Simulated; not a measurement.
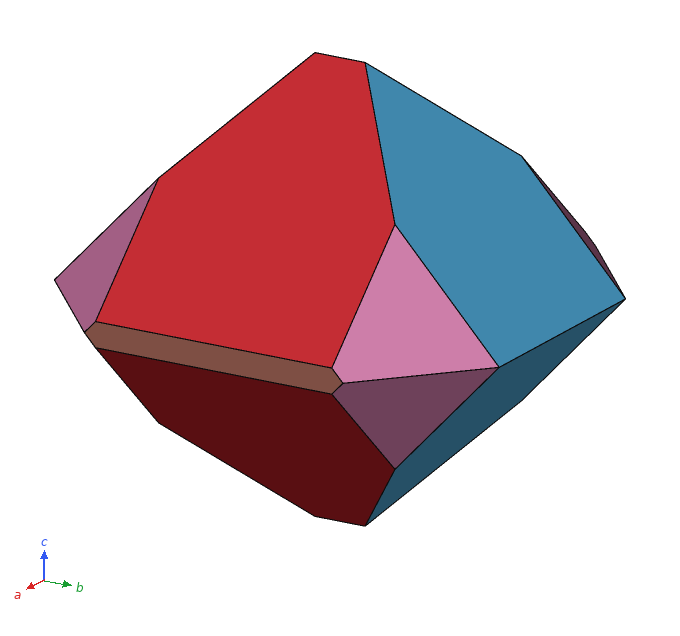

The shape was computed with the Donnay–Harker form of the Bravais–Friedel law: planes with larger spacing d grow more slowly and so show as larger faces; centring, glide planes and screw axes halve or divide d. Faces of one form share a colour. Cell of TiMo: space group Pnma (No. 62), a = 5.368 Å, b = 4.765 Å, c = 5.073 Å, α = 90.00°, β = 90.00°, γ = 90.00°. Origin: coordinates from a relaxation with DFT PBE, scalar-relativistic, plane waves, PAW; the starting structure was generated, so it need not be a known form of this composition. Forms under 0.4 % of the area are left out.

Question: Index the forms that can be seen.

Answer: red: {101} (d = 3.69 Å, 44 % of the area); blue: {011} (d = 3.47 Å, 37 % of the area); pink: {111} (d = 2.92 Å, 17 % of the area); brown: {200} (d = 2.68 Å, 2 % of the area).

Time and hardware: the PBE cell relaxation behind this (8 atoms in its input) took 5 min (wall time) on one thread (processor not recorded). The program was a development build.
